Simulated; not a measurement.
## Run report: ZnO, geometry relaxation (part 2 of 2)

The same run, continued: ZnO (P6₃mc, 4 atoms in the cell); DFT, LDA, PAW with the program's default frozen-core files, scalar-relativistic, no spin polarisation; cutoff 420 eV, 12×12×7 k-mesh, Fermi–Dirac smearing of 0.02 eV. The structure was built on a prototype by a generator; it need not be a known phase. It belongs to a series of runs on one base structure; here: bulk cell relaxed.

Geometry of the input (Å; fractional positions):
```
3.0551  0.0000  0.0000
-1.5275  2.6458  0.0000
0.0000  0.0000  4.9798
Zn 0.3333  0.6667  0.0000
Zn 0.6667  0.3333  0.5000
O  0.3333  0.6667  0.3760
O  0.6667  0.3333  0.8760
```

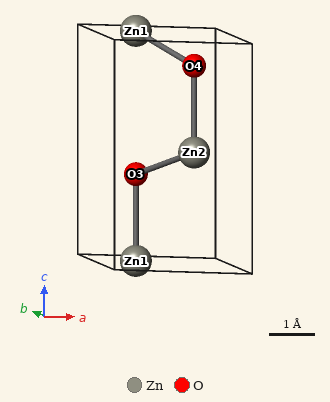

**Figure 1.** The geometry at step 4 of the log (ball-and-stick view of the cell of the calculation, seen slightly off an axis; atoms are numbered from 1 in the order of the input).

**What the program printed, continued**
```
relax step   7: F+E_penalty+E_count = -7603.93770946 eV  Δ(F+E_penalty+E_count) = +4.070e-4 eV  max|allowed force component| = 3.107e-4 eV/Å  Δτ_max = 0.0006 Å  P = +0.122 GPa  Ω = 45.281 Å³  energy of the carried Pulay correction = -2.135e-3 eV  (5 SCF iters, dr2 threshold 4.00e-7 eV, accepted)
Crystal: 4 atoms, lattice volume = 45.314 Å³
iter 1 solved again at ethr=7.42e-9 eV; its pass at ethr=3.10e-3 eV (dr2=2.67e-6 eV) is discarded
SCF iter   1: F=—  HF=-7603.937517 eV  |F-HF|=—  |Δ(HF+E_count)|=         —  Δρ=7.86e-5  dr2=2.77e-6  ethr=7.42e-9  ⟨swp⟩=2.0  Hψ=8279  notcnv=0
preconditioner: auto → Resta (q_TF=auto, 2.626 Å⁻¹)  ε∞=7.6  [insulator: Δε(μ)=0.800 eV  Ē_g=12.912 eV  σ=0.020 eV  W_gap=1.00  n_scr=22 (ndim 8)  ℏωp=33.1 eV  f_vac=0.026  D(μ)=0.00/eV (n_scr^D=0)  ε∞_Penn≈7.6]
SCF iter   2: F=—  HF=-7603.937516 eV  |F-HF|=—  |Δ(HF+E_count)|=   7.05e-7  Δρ=3.21e-5  dr2=3.58e-7  ethr=7.42e-9  ⟨swp⟩=2.0  Hψ=2918  notcnv=0
SCF iter   3: F=—  HF=-7603.937516 eV  |F-HF|=—  |Δ(HF+E_count)|=   1.22e-9  Δρ=1.76e-5  dr2=1.69e-7  ethr=9.94e-10  ⟨swp⟩=3.0  Hψ=3057  notcnv=0
SCF iter   4: F=—  HF=-7603.937516 eV  |F-HF|=—  |Δ(HF+E_count)|=   3.18e-8  Δρ=1.41e-5  dr2=6.00e-8  ethr=4.69e-10  ⟨swp⟩=2.0  Hψ=2847  notcnv=0
SCF iter   5: F=-7603.937516 eV  HF=-7603.937516 eV  |F-HF|=2.33e-10  |Δ(HF+E_count)|=   2.08e-8  Δρ=1.51e-6  dr2=6.44e-10  ethr=1.11e-10  ⟨swp⟩=4.0  Hψ=6004  notcnv=0
SCF 8 converged in 5 iterations: F = -7603.937516 eV  dr2 = 6.44e-10
  greatest PAW one-centre occupation: 0.987 electrons in one spin orbital (limit 2), on the Zn atom at site 1 (counted from 0), in its partial waves of l = 2
relax step   8: F+E_penalty+E_count = -7603.93751644 eV  Δ(F+E_penalty+E_count) = +1.930e-4 eV  max|allowed force component| = 2.012e-4 eV/Å  Δτ_max = 0.0000 Å  P = +0.000 GPa  Ω = 45.314 Å³  energy of the carried Pulay correction = -2.341e-3 eV  (5 SCF iters, dr2 threshold 4.00e-8 eV, accepted)
iter 1 solved again at ethr=1.94e-7 eV; its pass at ethr=3.10e-3 eV (dr2=6.98e-5 eV) is discarded
SCF iter   1: F=—  HF=-7603.939859 eV  |F-HF|=—  |Δ(HF+E_count)|=         —  Δρ=9.39e-5  dr2=6.06e-7  ethr=1.94e-7  ⟨swp⟩=3.0  Hψ=11800  notcnv=0
preconditioner: auto → Resta (q_TF=auto, 2.626 Å⁻¹)  ε∞=7.6  [insulator: Δε(μ)=0.801 eV  Ē_g=12.913 eV  σ=0.020 eV  W_gap=1.00  n_scr=22 (ndim 8)  ℏωp=33.1 eV  f_vac=0.026  D(μ)=0.00/eV (n_scr^D=0)  ε∞_Penn≈7.6]
SCF iter   2: F=—  HF=-7603.939860 eV  |F-HF|=—  |Δ(HF+E_count)|=   6.61e-7  Δρ=4.82e-5  dr2=2.59e-7  ethr=1.68e-9  ⟨swp⟩=2.0  Hψ=3037  notcnv=0
SCF iter   3: F=—  HF=-7603.939860 eV  |F-HF|=—  |Δ(HF+E_count)|=   4.23e-9  Δρ=1.97e-5  dr2=2.55e-8  ethr=7.20e-10  ⟨swp⟩=3.0  Hψ=3139  notcnv=0
SCF iter   4: F=—  HF=-7603.939860 eV  |F-HF|=—  |Δ(HF+E_count)|=   3.21e-9  Δρ=4.54e-6  dr2=5.04e-9  ethr=7.07e-11  ⟨swp⟩=2.0  Hψ=2887  notcnv=0
SCF iter   5: F=—  HF=-7603.939860 eV  |F-HF|=—  |Δ(HF+E_count)|=   3.23e-9  Δρ=6.80e-7  dr2=5.64e-11  ethr=1.40e-11  ⟨swp⟩=2.0  Hψ=2887  notcnv=0
SCF iter   6: F=-7603.939860 eV  HF=-7603.939860 eV  |F-HF|=3.64e-12  |Δ(HF+E_count)|=  3.13e-10  Δρ=3.17e-7  dr2=1.79e-11  ethr=1.00e-12  ⟨swp⟩=4.9  Hψ=6662  notcnv=0
SCF 9 converged in 6 iterations: F = -7603.939860 eV  dr2 = 1.79e-11
relax step   9: F+E_penalty+E_count = -7603.93985986 eV  Δ(F+E_penalty+E_count) = -2.343e-3 eV  max|allowed force component| = 1.450e-4 eV/Å  Δτ_max = 0.0000 Å  P = +0.024 GPa  Ω = 45.314 Å³  stress off target by 3.03e-2 GPa  SCF on the basis re-selected at this cell (its energy is not comparable with the rows above)  (6 SCF iters)
```

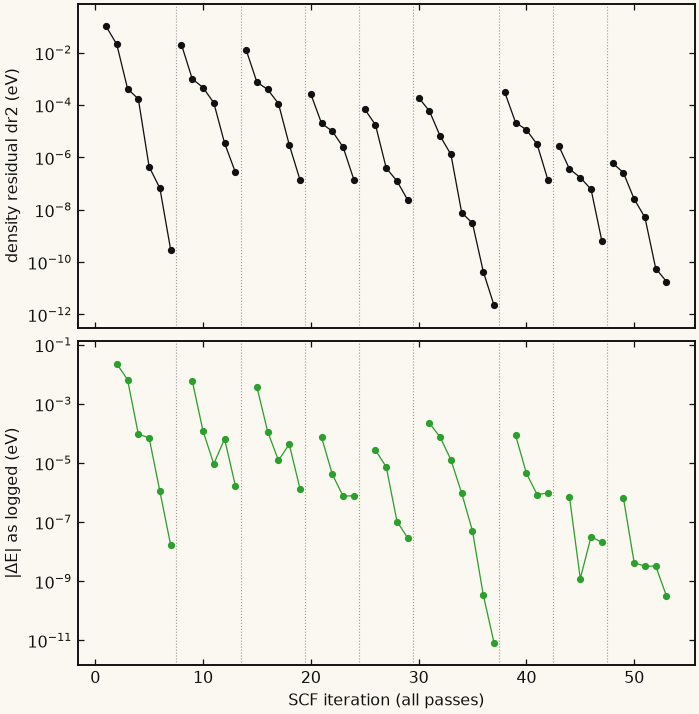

**Figure 2.** Convergence of the self-consistent field: density residual dr2 and size of the energy change against the SCF iteration. The dotted lines part the SCF passes of the relaxation: geometry steps, rejected trials and re-solves on a re-selected basis. The 9 passes take 5 to 8 iterations each, 53 in all.

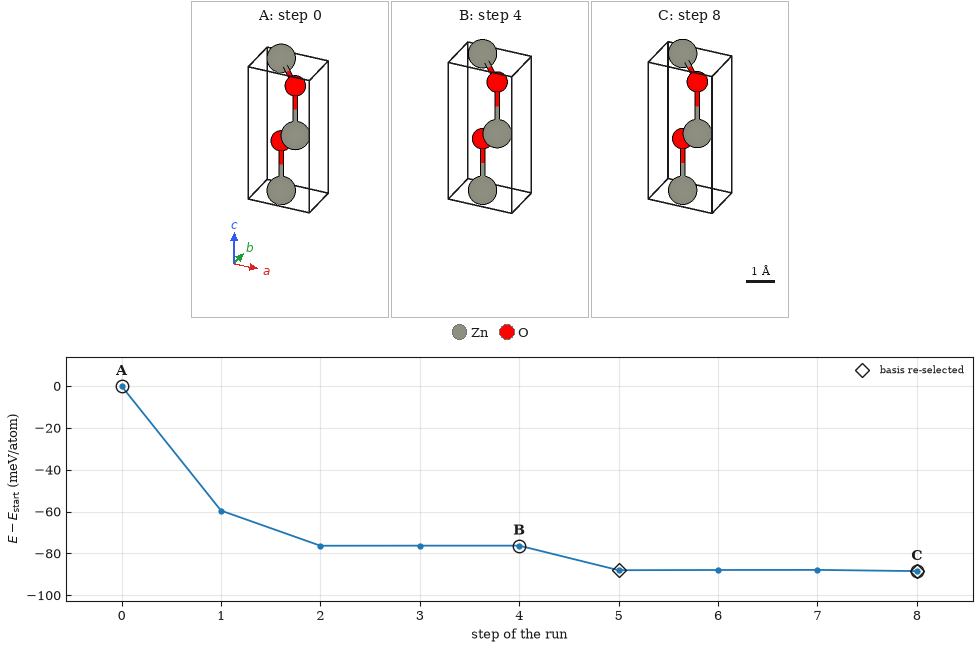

**Figure 3.** Frames of the relaxation (ball-and-stick view of the cell of the calculation, seen slightly off an axis) above the curves, on which the letters mark them (the first geometry is step 0 here and step 1 in the log).

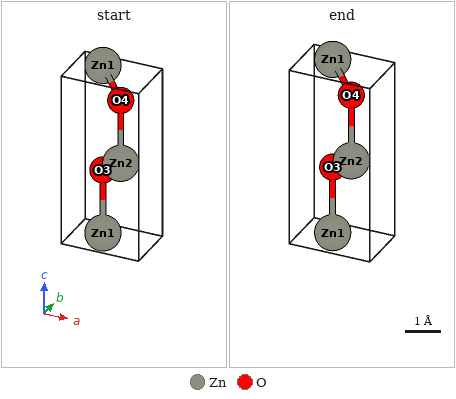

**Figure 4.** Before (left) and after (right) the relaxation, at one scale (ball-and-stick view of the cell of the calculation, seen slightly off an axis). The largest moves relative to the cell, 0.006 Å, are those of Zn1, Zn2, O3 and O4. Largest moves by element: Zn 0.006 Å, O 0.006 Å. Cell: a = b 3.055 → 3.187 Å (+4.3 %), c 4.980 → 5.153 Å (+3.5 %). Volume +12.6 %. Distances before and after: Zn1–O3 1.872 → 1.950 Å, Zn1–O4 1.869 → 1.944 Å. The space group stays P6_3mc (No. 186). The energy falls by 87.8 meV per atom in 6 geometry steps. The largest force component goes from 0.022 to 0.00015 eV/Å. Pressure: 24.87 GPa at the start and 0.02 GPa at the end. The energy change given includes the shifts at the re-selections in mid-walk, which come without any move. A last SCF at the same geometry on a re-selected plane-wave basis shifts the energy by −0.6 meV per atom. (Atoms are counted from 1 in the order of the input.)

```
basis re-selected at this cell: Δ(F+E_penalty+E_count) = -2.343e-3 eV, ΔP = +0.024 GPa vs the last step (what re-selecting the basis moved, of the pressure what is left beyond the Pulay correction that the steps carried, after the strain that the cell walked since its last selection, with what the two solves' SCF thresholds leave and, on support functions, any second-order correction that the steps lacked; it is no measure of the basis error at this ecutwfc). This SCF's stress stands 3.03e-2 GPa from its target on what of the cell is left free (relax.cell.stress_tol is 5.00e-2 GPa) and its largest allowed force component is 1.45e-4 eV/Å (relax.f_tol is 5.00e-3 eV/Å): within both
SCF converged after 6 iterations
Free energy (F): -7603.939860 eV
Harris-Foulkes:  -7603.939860 eV  (|F-HF|=3.64e-12)
Internal energy: -7603.939860 eV  (E = F + TS)
E sigma→0 (E₀):  -7603.939860 eV
Fermi energy:    7.949964 eV
--- Per-component energies (eV) ---
  E_band       = 69.797705
  E_kinetic    = 612.166960
  E_local      = -3932.854687  (includes V_loc(G=0)·N_el)
  E_nonlocal   = 1344.260847
  E_hartree    = 1610.373905
  E_xc         = -414.689476
  E_vxc        = -291.899456  (∫ρ·V_xc dr)
  E_paw        = -3814.693896  (= ΣΔE_a)
  E_vpaw       = -882.628421  (= ΣTr[D̂ρ^β])
  E_aug_tail   = 0.004367  (compensation charges beyond the density's cutoff)
  E_ewald      = -3011.816004
  E_core_change = 3.308126  (= ΣΔE_core)
  E_smearing   = -0.000000  (= −TS)
  E_closure    = 0.000000  (closes the sum)
  Σ components = -7603.939860   (vs F -7603.939860, Δ=0.00e0)
--- Forces (eV/Å), atoms counted from 1 ---
  atom   1  Zn     0.00000000    -0.00000000    -0.00016338
  atom   2  Zn    -0.00000000     0.00000000    -0.00016338
  atom   3  O     -0.00000000     0.00000000     0.00012664
  atom   4  O      0.00000000    -0.00000000     0.00012664
  max |Σ_I F_I| component: 7.35e-5 eV/Å
--- Stress (GPa, compression-positive) ---
        0.030270      -0.000000      -0.000000
       -0.000000       0.030270       0.000000
       -0.000000       0.000000       0.011689
  P = ⅓ Tr σ = 0.0241 GPa (0.241 kbar)
--- Relaxed structure (7 steps of the walk, 7 accepted, 2 SCFs on fresh bases) ---
  F+E_penalty+E_count = -7603.93985986 eV   max|allowed force component| = 1.450e-4 eV/Å   (the final SCF, on the basis selected at the relaxed cell)
  cell:  # Å, volume = 45.3142 Å³
    - [3.186554009383776, -3.010998611044978e-11, -7.257052024490956e-18]
    - [-1.5932770046658125, 2.759636722672562, 6.667595002023478e-18]
    - [-1.1828994799857807e-17, 5.720019795937108e-18, 5.153006273347117]
  atoms:
    - { symbol: Zn, position: [0.33333333333333326, 0.6666666666666666, -0.001173084854710906] }
    - { symbol: Zn, position: [0.6666666666666666, 0.3333333333333333, 0.49882691514528904] }
    - { symbol: O, position: [0.33333333333333326, 0.6666666666666666, 0.37717308485471085] }
    - { symbol: O, position: [0.6666666666666666, 0.3333333333333333, 0.8771730848547108] }
```

**Trajectory as extended XYZ (Å, eV, eV/Å), 9 frames, from step=1 to step=9**
```
4
Lattice="3.0551 0.0000 0.0000 -1.5275 2.6458 0.0000 0.0000 0.0000 4.9798" Properties=species:S:1:pos:R:3:forces:R:3 step=1 energy=-7603.58617 pressure_GPa=24.87
Zn    0.0000    1.7638    0.0000    0.0000   0.0000   0.0223
Zn    1.5275    0.8819    2.4899    0.0000   0.0000   0.0223
O     0.0000    1.7638    1.8724    0.0000   0.0000  -0.0223
O     1.5275    0.8819    4.3623    0.0000   0.0000  -0.0223
4
Lattice="3.1122 0.0000 0.0000 -1.5561 2.6952 0.0000 0.0000 0.0000 5.0696" Properties=species:S:1:pos:R:3:forces:R:3 step=2 energy=-7603.82412 pressure_GPa=11.18
Zn    0.0000    1.7968   -0.0002    0.0000   0.0000  -0.0012
Zn    1.5561    0.8984    2.5346    0.0000   0.0000  -0.0012
O     0.0000    1.7968    1.9063    0.0000   0.0000   0.0012
O     1.5561    0.8984    4.4411    0.0000   0.0000   0.0012
4
Lattice="3.1645 0.0000 0.0000 -1.5822 2.7405 0.0000 0.0000 0.0000 5.1408" Properties=species:S:1:pos:R:3:forces:R:3 step=3 energy=-7603.89134 pressure_GPa=1.42
Zn    0.0000    1.8270   -0.0015    0.0000   0.0000  -0.0213
Zn    1.5822    0.9135    2.5689    0.0000   0.0000  -0.0213
O     0.0000    1.8270    1.9344    0.0000   0.0000   0.0212
O     1.5822    0.9135    4.5048    0.0000   0.0000   0.0212
4
Lattice="3.1736 0.0000 0.0000 -1.5868 2.7484 0.0000 0.0000 0.0000 5.1480" Properties=species:S:1:pos:R:3:forces:R:3 step=4 energy=-7603.89118 pressure_GPa=0.09
Zn    0.0000    1.8323   -0.0026    0.0000   0.0000  -0.0212
Zn    1.5868    0.9161    2.5714    0.0000   0.0000  -0.0212
O     0.0000    1.8323    1.9382    0.0000   0.0000   0.0215
O     1.5868    0.9161    4.5122    0.0000   0.0000   0.0215
4
Lattice="3.1762 0.0000 0.0000 -1.5881 2.7507 0.0000 0.0000 0.0000 5.1423" Properties=species:S:1:pos:R:3:forces:R:3 step=5 energy=-7603.89117 pressure_GPa=-0.00
Zn    0.0000    1.8338   -0.0053    0.0000   0.0000   0.0001
Zn    1.5881    0.9169    2.5658    0.0000   0.0000   0.0001
O     0.0000    1.8338    1.9388    0.0000   0.0000  -0.0001
O     1.5881    0.9169    4.5100    0.0000   0.0000  -0.0001
4
Lattice="3.1762 0.0000 0.0000 -1.5881 2.7507 0.0000 0.0000 0.0000 5.1423" Properties=species:S:1:pos:R:3:forces:R:3 step=6 energy=-7603.93812 pressure_GPa=1.44
Zn    0.0000    1.8338   -0.0053    0.0000   0.0000   0.0025
Zn    1.5881    0.9169    2.5658    0.0000   0.0000   0.0025
O     0.0000    1.8338    1.9388    0.0000   0.0000  -0.0026
O     1.5881    0.9169    4.5100    0.0000   0.0000  -0.0026
4
Lattice="3.1857 0.0000 0.0000 -1.5929 2.7589 0.0000 0.0000 0.0000 5.1519" Properties=species:S:1:pos:R:3:forces:R:3 step=7 energy=-7603.93771 pressure_GPa=0.12
Zn    0.0000    1.8393   -0.0060    0.0000   0.0000   0.0004
Zn    1.5929    0.9196    2.5699    0.0000   0.0000   0.0004
O     0.0000    1.8393    1.9432    0.0000   0.0000  -0.0002
O     1.5929    0.9196    4.5191    0.0000   0.0000  -0.0002
4
Lattice="3.1866 0.0000 0.0000 -1.5933 2.7596 0.0000 0.0000 0.0000 5.1530" Properties=species:S:1:pos:R:3:forces:R:3 step=8 energy=-7603.93752 pressure_GPa=0.00
Zn    0.0000    1.8398   -0.0060    0.0000   0.0000  -0.0002
Zn    1.5933    0.9199    2.5705    0.0000   0.0000  -0.0002
O     0.0000    1.8398    1.9436    0.0000   0.0000   0.0002
O     1.5933    0.9199    4.5201    0.0000   0.0000   0.0002
4
Lattice="3.1866 0.0000 0.0000 -1.5933 2.7596 0.0000 0.0000 0.0000 5.1530" Properties=species:S:1:pos:R:3:forces:R:3 step=9 energy=-7603.93986 pressure_GPa=0.02
Zn    0.0000    1.8398   -0.0060    0.0000   0.0000  -0.0002
Zn    1.5933    0.9199    2.5705    0.0000   0.0000  -0.0002
O     0.0000    1.8398    1.9436    0.0000   0.0000   0.0001
O     1.5933    0.9199    4.5201    0.0000   0.0000   0.0001
```

**Summary**

```csv
quantity,value
outcome,converged
space group (tolerance 0.01 Å),P6₃mc (186)
electrons treated,36
free energy,−7603.9399 eV
Fermi energy,7.950 eV
pressure,0.02 GPa
final volume,45.31 Å³
largest force (length of the vector) at the end,under 0.001 eV/Å
final cell,"a = 3.187 Å, b = 3.187 Å, c = 5.153 Å, α = 90.00°, β = 90.00°, γ = 120.00°"
hardware,"3 threads of Arm Neoverse V1, 24 GiB of memory available, shared host"
wall time,22 s (CPU time 61 s)
peak memory,0.39 GiB
```
